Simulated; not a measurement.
Input file:

```
crystal:
  lattice:
    - [3.4064273474, 0.0, 0.0]
    - [-1.7032136737, 2.950052619, 0.0]
    - [0.0, 0.0, 4.0210783005]
  atoms:
    - { symbol: Sn, position: [0.0, 0.0, 0.5] }
    - { symbol: O, position: [0.0, 0.0, 0.0] }
basis:
  ecutwfc: 420
kpoints:
  mp_grid: { grid: [18, 18, 14] }
hamiltonian:
  xc: pbe
scf:
  occupations: { method: gaussian, width: 0.1 }
output:
  forces: true
  stress: true
  eigenvalues: true
  write_density: true
  write_potential: true
  elf: true
  volumetric_format: npy
relax:
  adjacent_minimum: "off"
  f_tol: 0.01
  max_steps: 80
  cell: { stress_tol: 0.05 }
```

Command:

```sh
dft run input.yaml --threads 1 --pin off --max-ram 2560MiB --backend cpu --events-out ev --progress --plain --runs-dir out
```

Below, planes, directions and counts refer to the conventional cell (a = 3.42 Å, b = 3.42 Å, c = 4.02 Å, α = 90.00°, β = 90.00°, γ = 120.00°).

The fields are those of the run's last geometry, not of the input's.

Space group P6/mmm; a structure generated by program, which may or may not match a known phase.

Method: DFT PBE, scalar-relativistic, plane waves, PAW.

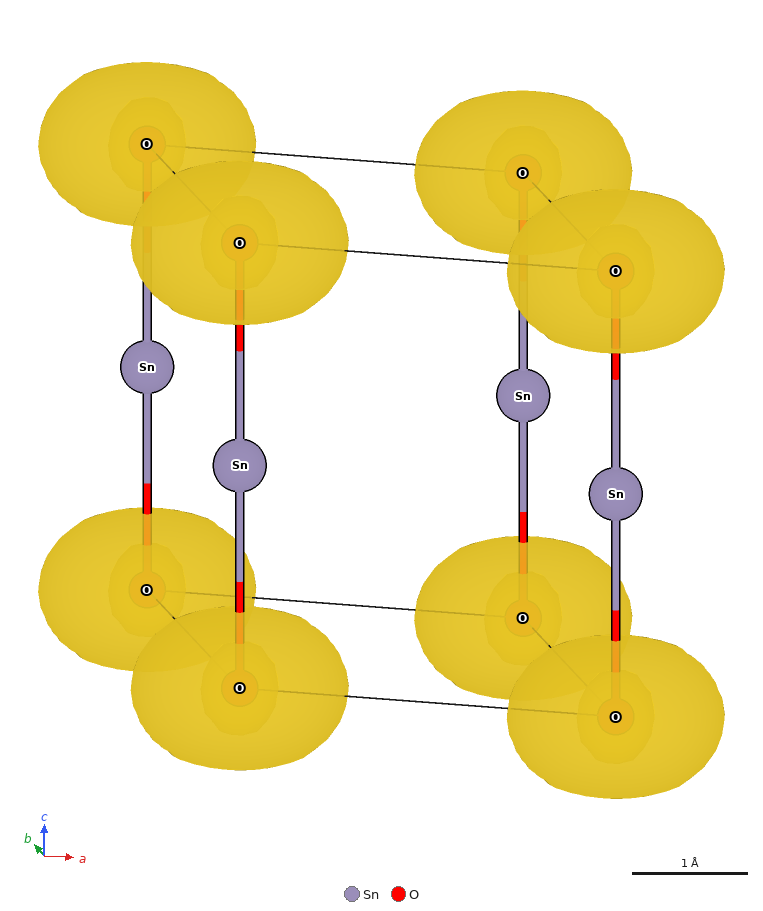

SnO. Isosurface of the ELF at 0.7 (yellow), seen slightly off an axis. Core shells and regions of very low density are left out. Sticks mark near contacts.

Question: Describe the localisation domains.

Answer: The ELF exceeds this value in one region wrapped around O (its valence shell), counted in one cell of 2 atoms. Regions shared between cells count once.

Values along some short contacts:
Sn–O (2.01 Å): the ELF peaks at about 0.75 in the valence shell of O, 0.6 Å from its nucleus, and is about 0.25 at the midpoint; no shared electron pair shows on this line.

Run time: the PBE cell relaxation behind this (2 atoms in its input) needed 24 s (wall time) on one thread of Intel Xeon 6975P-C (Granite Rapids), with a peak memory of 0.49 GiB. The host was shared with other jobs. The program was a development build.
